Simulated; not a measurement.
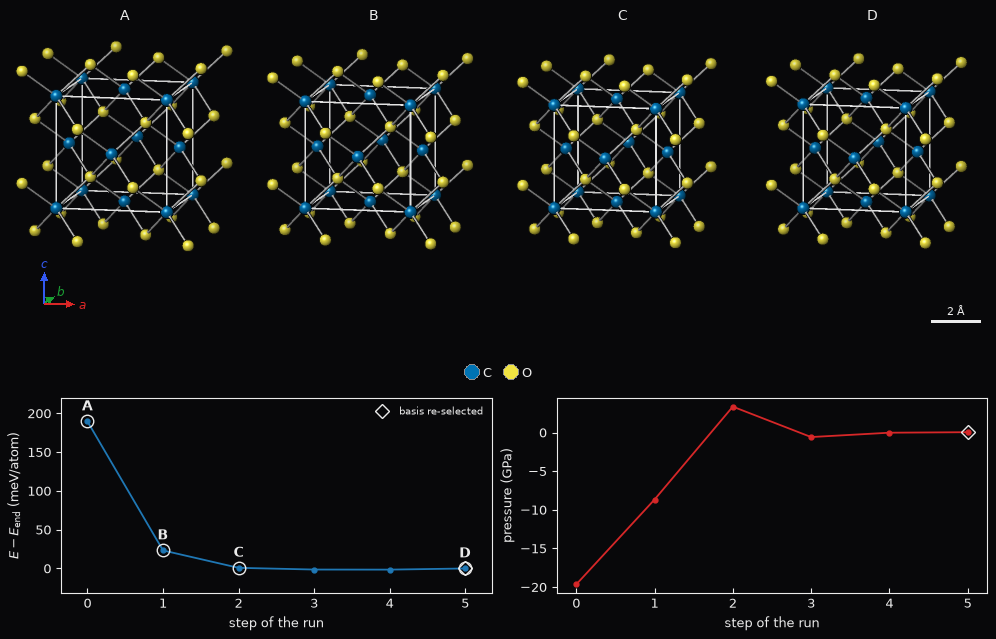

Frames of a relaxation of a crystal of CO (built on the zinc blende_216 type) (coarse preliminary run), marked on the history of the run. The picture is a ball-and-stick view of the conventional cell (4 times the calculation's cell), seen slightly off an axis. Lengths and directions refer to the drawn axes.

Case: zinc blende type (F-43m, No. 216).

Method: DFT r2SCAN, scalar-relativistic, plane waves, PAW. (plane-wave cutoff 500 eV; k-point mesh 6 × 6 × 6; occupations gaussian; smearing width 0.1 eV; no spin polarisation; cell and atoms relaxed; force threshold 0.04 eV/Å; at most 70 steps)

Question: What happens along the run?

Answer: The atoms keep their places relative to the cell (all moves are under 0.005 Å). The volume changes by −20.6 %, with a = b = c 4.675 → 4.329 Å (−7.4 %). Near-neighbour distances that change, for instance: C–O 2.024 → 1.875 Å. The space group stays F-43m (No. 216). The energy falls by 190 meV per atom in 4 accepted moves (5 points after the start). All forces vanish by symmetry, so only the cell relaxes. The pressure goes from −19.65 to 0.06 GPa. At 1 point the geometry stayed and the basis and grid were re-selected for the new cell (energy shift of 1.5 meV per atom at most each time). Energy changes below include the shifts from bases selected anew. From step 0 to 1: volume −13.9 %, energy −166 meV per atom. From step 1 to 2: volume −9.9 %, energy −22.4 meV per atom. From step 2 to 5: volume +2.4 %, energy −0.8 meV per atom.

| step | E − E(0), meV/atom | pressure, GPa | volume, Å³/atom | note |
| --- | --- | --- | --- | --- |
| 0 | 0.00 | -19.65 | 12.768 |  |
| 1 | -166.33 | -8.67 | 10.990 |  |
| 2 | -188.77 | 3.36 | 9.906 |  |
| 3 | -190.99 | -0.57 | 10.187 |  |
| 4 | -191.08 | -0.01 | 10.143 |  |
| 5 | -189.61 | 0.06 | 10.143 | same geometry, new basis |

The r2SCAN cell relaxation behind this (2 atoms in its input) needed 10 s on one thread of Arm Neoverse V1, with a peak memory of 0.33 GiB. The command was `dft run input.yaml --threads 1 --pin off --max-ram 2560MiB --backend cpu --events-out ev --progress --plain --runs-dir out`. The host was shared with other jobs. The program was a development build.
